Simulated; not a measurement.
**Geometry relaxation, with input and output: MoSe₄ (part 3 of 3)**

MoSe₄ (10 atoms in the cell); DFT with r2SCAN, PAW plane waves, no spin polarisation; cutoff 500 eV, 4×4×3 k-mesh, Fermi–Dirac smearing of 0.0392 eV. The structure is a generated one, with these elements put on the sites of a known structure type; it need not be a known phase. It belongs to a series of runs on one base structure; here: semilocal partner.

## Output, continued
```
--- Relaxed structure (8 steps of the walk, 8 accepted, 0 SCFs on fresh bases) ---
  F+E_penalty+E_count = -53759.71469807 eV   max|allowed force component| = 1.135e-2 eV/Å
  atoms:
    - { symbol: Mo, position: [0.08497016776160193, 0.8300596644767966, 0.7499999999999999] }
    - { symbol: Mo, position: [0.9150298322383985, 0.16994033552320328, 0.24999999999999997] }
    - { symbol: Se, position: [0.3102945847489504, 0.876234912079323, 0.35065644543753244] }
    - { symbol: Se, position: [0.8134705031717269, 0.876234912079323, 0.14934355456246753] }
    - { symbol: Se, position: [0.6897054152510498, 0.12376508792067699, 0.6493435545624674] }
    - { symbol: Se, position: [0.1865294968282732, 0.12376508792067699, 0.8506564454375323] }
    - { symbol: Se, position: [0.4811306262781315, 0.5551398770551633, 0.7929088171822966] }
    - { symbol: Se, position: [0.9637294966667057, 0.5551398770551633, 0.7070911828177032] }
    - { symbol: Se, position: [0.5188693737218687, 0.4448601229448367, 0.20709118281770317] }
    - { symbol: Se, position: [0.03627050333329451, 0.4448601229448367, 0.2929088171822967] }
--- Löwdin populations: 10 sites ---
  site symbol       q [e]
     0     Mo     13.7631
     1     Mo     13.7631
     2     Se     16.0693
     3     Se     16.0693
     4     Se     16.0693
     5     Se     16.0693
     6     Se     15.9332
     7     Se     15.9332
     8     Se     15.9332
     9     Se     15.9332
  spilling = 0.002972 (of n_electrons = 156.000000)
--- Bader charges: 10 sites ---
  site symbol  charge [e]  shift [e]
     0     Mo      1.1318     0.0008
     1     Mo      1.1318     0.0008
     2     Se     -0.3861     0.0004
     3     Se     -0.3861     0.0004
     4     Se     -0.3861     0.0004
     5     Se     -0.3861     0.0004
     6     Se     -0.1798     0.0000
     7     Se     -0.1798     0.0000
     8     Se     -0.1798     0.0000
     9     Se     -0.1798     0.0000
  estimated error of the sums over rays = 5.8e-4 e
```

## Trajectory as extended XYZ (Å, eV, eV/Å), 8 frames, from step=1 to step=8
```
10
Lattice="5.8775 0.0000 0.0000 2.9388 -6.1613 0.0000 2.2695 0.0000 -6.0252" Properties=species:S:1:pos:R:3:forces:R:3 step=1 energy=-53756.53915
Mo    4.6409   -5.3922   -4.5189    0.0000   0.5769   0.0000
Mo    6.4449   -0.7691   -1.5063    0.0000  -0.5769   0.0000
Se    5.2787   -5.0696   -1.9403   -1.9621  -2.2473  -1.6467
Se    7.6111   -5.0696   -1.0723    1.9621  -2.2473   1.6467
Se    5.8071   -1.0917   -4.0849    1.9621   2.2473   1.6467
Se    3.4747   -1.0917   -4.9529   -1.9621   2.2473  -1.6467
Se    6.3869   -3.4362   -4.8806   -2.0300  -2.4496   0.4910
Se    8.7724   -3.4362   -4.1571    2.0300  -2.4496  -0.4910
Se    4.6989   -2.7251   -1.1445    2.0300   2.4496  -0.4910
Se    2.3134   -2.7251   -1.8680   -2.0300   2.4496   0.4910
10
Lattice="5.8775 0.0000 0.0000 2.9388 -6.1613 0.0000 2.2695 0.0000 -6.0252" Properties=species:S:1:pos:R:3:forces:R:3 step=2 energy=-53759.38093
Mo    4.6409   -5.3482   -4.5189    0.0000   0.6899   0.0000
Mo    6.4449   -0.8131   -1.5063    0.0000  -0.6899   0.0000
Se    5.1946   -5.2203   -2.0304   -0.3067  -0.3977  -0.3978
Se    7.6952   -5.2203   -0.9822    0.3067  -0.3977   0.3978
Se    5.8912   -0.9409   -3.9947    0.3067   0.3977   0.3978
Se    3.3906   -0.9409   -5.0430   -0.3067   0.3977  -0.3978
Se    6.2939   -3.5488   -4.8594   -0.4288  -0.6247   0.3543
Se    8.8654   -3.5488   -4.1784    0.4288  -0.6247  -0.3543
Se    4.7919   -2.6125   -1.1658    0.4288   0.6247  -0.3543
Se    2.2204   -2.6125   -1.8468   -0.4288   0.6247   0.3543
10
Lattice="5.8775 0.0000 0.0000 2.9388 -6.1613 0.0000 2.2695 0.0000 -6.0252" Properties=species:S:1:pos:R:3:forces:R:3 step=3 energy=-53759.62030
Mo    4.6409   -5.2684   -4.5189    0.0000   0.5426   0.0000
Mo    6.4449   -0.8929   -1.5063    0.0000  -0.5426   0.0000
Se    5.1701   -5.3073   -2.0701    0.2389   0.1812   0.0595
Se    7.7198   -5.3073   -0.9425   -0.2389   0.1812  -0.0595
Se    5.9158   -0.8540   -3.9551   -0.2389  -0.1812  -0.0595
Se    3.3660   -0.8540   -5.0826    0.2389  -0.1812   0.0595
Se    6.2740   -3.5528   -4.8108    0.0763   0.0921   0.1857
Se    8.8853   -3.5528   -4.2270   -0.0763   0.0921  -0.1857
Se    4.8118   -2.6085   -1.2144   -0.0763  -0.0921  -0.1857
Se    2.2005   -2.6085   -1.7982    0.0763  -0.0921   0.1857
10
Lattice="5.8775 0.0000 0.0000 2.9388 -6.1613 0.0000 2.2695 0.0000 -6.0252" Properties=species:S:1:pos:R:3:forces:R:3 step=4 energy=-53759.65585
Mo    4.6409   -5.1164   -4.5189    0.0000   0.1358   0.0000
Mo    6.4449   -1.0449   -1.5063    0.0000  -0.1358   0.0000
Se    5.1800   -5.4336   -2.0817    0.1286   0.2903  -0.3053
Se    7.7098   -5.4336   -0.9308   -0.1286   0.2903   0.3053
Se    5.9058   -0.7277   -3.9434   -0.1286  -0.2903   0.3053
Se    3.3760   -0.7277   -5.0943    0.1286  -0.2903  -0.3053
Se    6.2695   -3.4202   -4.7365   -0.0645   0.0177  -0.1532
Se    8.8899   -3.4202   -4.3013    0.0645   0.0177   0.1532
Se    4.8163   -2.7411   -1.2887    0.0645  -0.0177   0.1532
Se    2.1960   -2.7411   -1.7239   -0.0645  -0.0177  -0.1532
10
Lattice="5.8775 0.0000 0.0000 2.9388 -6.1613 0.0000 2.2695 0.0000 -6.0252" Properties=species:S:1:pos:R:3:forces:R:3 step=5 energy=-53759.70635
Mo    4.6409   -5.1480   -4.5189    0.0000   0.1024   0.0000
Mo    6.4449   -1.0133   -1.5063    0.0000  -0.1024   0.0000
Se    5.1918   -5.3816   -2.1027   -0.0014   0.0303  -0.0044
Se    7.6981   -5.3816   -0.9099    0.0014   0.0303   0.0044
Se    5.8941   -0.7797   -3.9225    0.0014  -0.0303   0.0044
Se    3.3878   -0.7797   -5.1153   -0.0014  -0.0303  -0.0044
Se    6.2684   -3.4517   -4.7589   -0.0243   0.0222  -0.0858
Se    8.8909   -3.4517   -4.2788    0.0243   0.0222   0.0858
Se    4.8174   -2.7096   -1.2662    0.0243  -0.0222   0.0858
Se    2.1949   -2.7096   -1.7464   -0.0243  -0.0222  -0.0858
10
Lattice="5.8775 0.0000 0.0000 2.9388 -6.1613 0.0000 2.2695 0.0000 -6.0252" Properties=species:S:1:pos:R:3:forces:R:3 step=6 energy=-53759.70824
Mo    4.6409   -5.1108   -4.5189    0.0000  -0.1966   0.0000
Mo    6.4449   -1.0505   -1.5063    0.0000   0.1966   0.0000
Se    5.1872   -5.3843   -2.1045    0.0008  -0.0174  -0.0014
Se    7.7026   -5.3843   -0.9080   -0.0008  -0.0174   0.0014
Se    5.8986   -0.7770   -3.9206   -0.0008   0.0174   0.0014
Se    3.3832   -0.7770   -5.1171    0.0008   0.0174  -0.0014
Se    6.2698   -3.4420   -4.7740   -0.0345   0.0861  -0.0264
Se    8.8895   -3.4420   -4.2638    0.0345   0.0861   0.0264
Se    4.8160   -2.7193   -1.2512    0.0345  -0.0861   0.0264
Se    2.1963   -2.7193   -1.7614   -0.0345  -0.0861  -0.0264
10
Lattice="5.8775 0.0000 0.0000 2.9388 -6.1613 0.0000 2.2695 0.0000 -6.0252" Properties=species:S:1:pos:R:3:forces:R:3 step=7 energy=-53759.71301
Mo    4.6409   -5.1245   -4.5189    0.0000  -0.0100   0.0000
Mo    6.4449   -1.0368   -1.5063    0.0000   0.0100   0.0000
Se    5.1901   -5.3851   -2.1045    0.0006  -0.0114  -0.0157
Se    7.6997   -5.3851   -0.9080   -0.0006  -0.0114   0.0157
Se    5.8957   -0.7762   -3.9206   -0.0006   0.0114   0.0157
Se    3.3861   -0.7762   -5.1171    0.0006   0.0114  -0.0157
Se    6.2648   -3.4360   -4.7755   -0.0309   0.0088  -0.0089
Se    8.8945   -3.4360   -4.2622    0.0309   0.0088   0.0089
Se    4.8210   -2.7253   -1.2497    0.0309  -0.0088   0.0089
Se    2.1913   -2.7253   -1.7629   -0.0309  -0.0088  -0.0089
10
Lattice="5.8775 0.0000 0.0000 2.9388 -6.1613 0.0000 2.2695 0.0000 -6.0252" Properties=species:S:1:pos:R:3:forces:R:3 step=8 energy=-53759.71470
Mo    4.6409   -5.1142   -4.5189    0.0000   0.0008   0.0000
Mo    6.4449   -1.0471   -1.5063    0.0000  -0.0008   0.0000
Se    5.1946   -5.3987   -2.1128    0.0010  -0.0060  -0.0114
Se    7.6952   -5.3987   -0.8998   -0.0010  -0.0060   0.0114
Se    5.8912   -0.7626   -3.9124   -0.0010   0.0060   0.0114
Se    3.3906   -0.7626   -5.1253    0.0010   0.0060  -0.0114
Se    6.2588   -3.4204   -4.7774   -0.0024   0.0045   0.0014
Se    8.9005   -3.4204   -4.2603    0.0024   0.0045  -0.0014
Se    4.8270   -2.7409   -1.2478    0.0024  -0.0045  -0.0014
Se    2.1853   -2.7409   -1.7648   -0.0024  -0.0045   0.0014
```

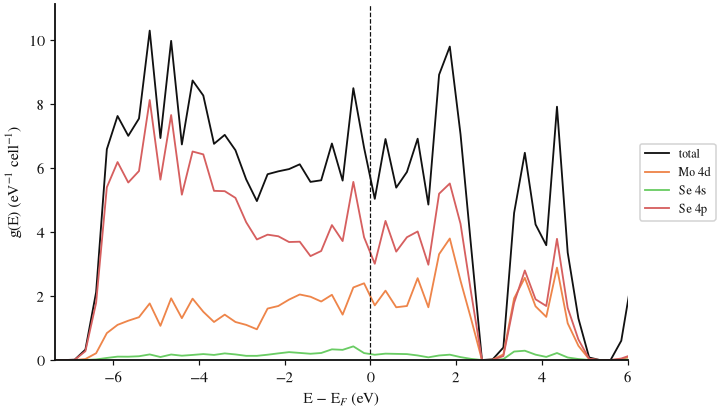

**Figure 1.** Density of states (projected on Löwdin-orthogonalised atomic shells), with energies from the Fermi level. There are states at the Fermi level: a metal at this level of theory.

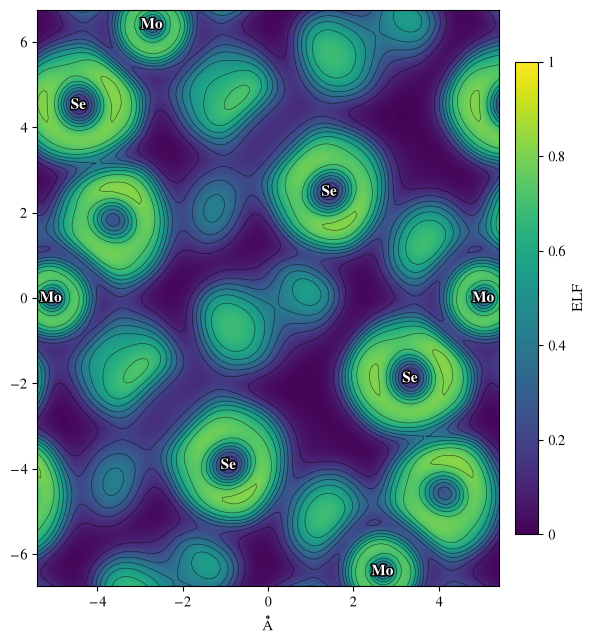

**Figure 2.** Electron localisation function on the (111) plane of the conventional cell. The plane passes through Mo and Se nuclei. Mo–Se (2.55 Å): the ELF is about 0.40 at the midpoint. The strong features right at Mo lie inside the PAW spheres (semicore, d or f shells) and say nothing about bonding. In a PAW calculation such maps are meaningful between the atoms, not at the nuclei.

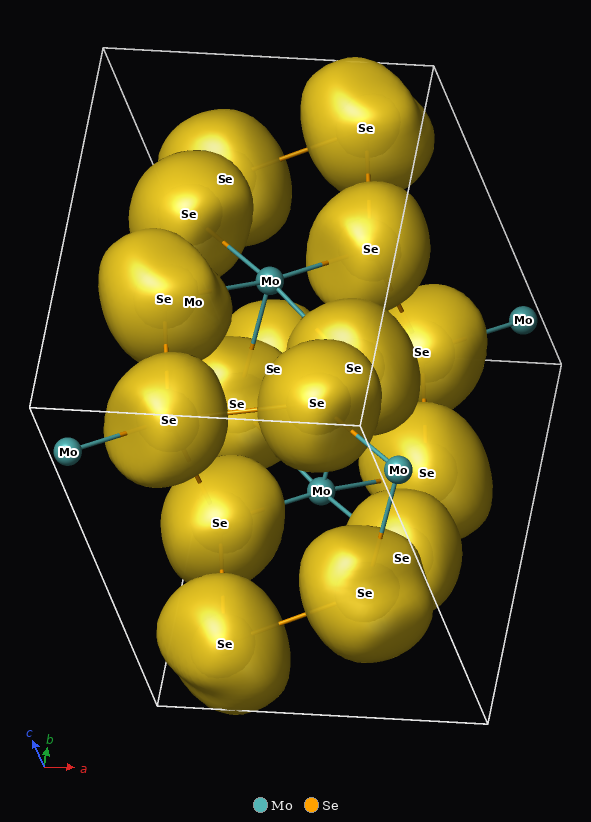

**Figure 3.** Isosurface of the electron localisation function at 0.65 (yellow), seen at an oblique angle. Only the valence region is drawn (cores and ρ < 0.01 e/Å³ removed). Sticks mark near contacts. The outline is the cell set on symmetry axes. Values along some short contacts: Mo–Se (2.36 Å): the ELF is about 0.40 at the midpoint. Se–Se (2.69 Å): the ELF peaks at about 0.80 between the atoms.

This output came from the following input.

## Input
```yaml
crystal:
  lattice:
    - [5.877542, 0.0, 0.0]
    - [2.938771, -6.161297, 0.0]
    - [2.269508, 0.0, -6.025161]
  atoms:
    - { symbol: Mo, position: [0.06241, 0.87518, 0.75] }
    - { symbol: Mo, position: [0.93759, 0.12482, 0.25] }
    - { symbol: Se, position: [0.36236, 0.82282, 0.32203] }
    - { symbol: Se, position: [0.81482, 0.82282, 0.17797] }
    - { symbol: Se, position: [0.63764, 0.17718, 0.67797] }
    - { symbol: Se, position: [0.18518, 0.17718, 0.82203] }
    - { symbol: Se, position: [0.49503, 0.5577, 0.81004] }
    - { symbol: Se, position: [0.94727, 0.5577, 0.68996] }
    - { symbol: Se, position: [0.50497, 0.4423, 0.18996] }
    - { symbol: Se, position: [0.05273, 0.4423, 0.31004] }
  symmetry: { tolerance: 0.0003 }
kpoints:
  mp_grid: { grid: [4, 4, 3], shift: [0, 0, 0] }
magnetization:
  spin_polarized: false
scf:
  occupations: { method: fermi_dirac, width: 0.0392 }
  lower_state_search: "off"
hamiltonian:
  pseudopotentials: { kind: paw }
  xc: r2scan
basis:
  ecutwfc: 500
  fft_grid_basis: typed
relax:
  max_steps: 60
  f_tol: 0.03
output:
  forces: true
  stress: true
  eigenvalues: true
  bader: true
  populations: true
  elf: true
  write_potential: true
  volumetric_format: npy
  dos:
    e_range: [-12, 8]
    de: 0.05
    projected: { site_lists: { Mo: [Mo], Se: [Se] } }
  write_density: true
checkpoint:
  read: saved_state
```

Launch command:
```bash
dft run input.yaml --threads 2 --pin off --max-ram 3584MiB --backend cpu --events-out ev --progress --plain --runs-dir out
```

## Results in brief

```csv
quantity,value
outcome,converged
space group (tolerance 0.01 Å),C2/c (15)
electrons treated,156
free energy,−53759.7147 eV
Fermi energy,10.632 eV
pressure,7.43 GPa
final volume,218.19 Å³
electronic character,metal
largest force (length of the vector) at the end,0.013 eV/Å
final cell,"a = 5.878 Å, b = 6.826 Å, c = 6.438 Å, α = 81.27°, β = 69.36°, γ = 64.50°"
hardware,"2 threads of Arm Neoverse V1, 24 GiB of memory available, shared host"
wall time,4.9 min (CPU time 9.8 min)
peak memory,1.3 GiB
```

## Notes

The program warns: the SCF threshold is looser than advised for the printed stress. The cell is under a pressure of 7.4 GPa at this level, so it is not at its volume of zero pressure.
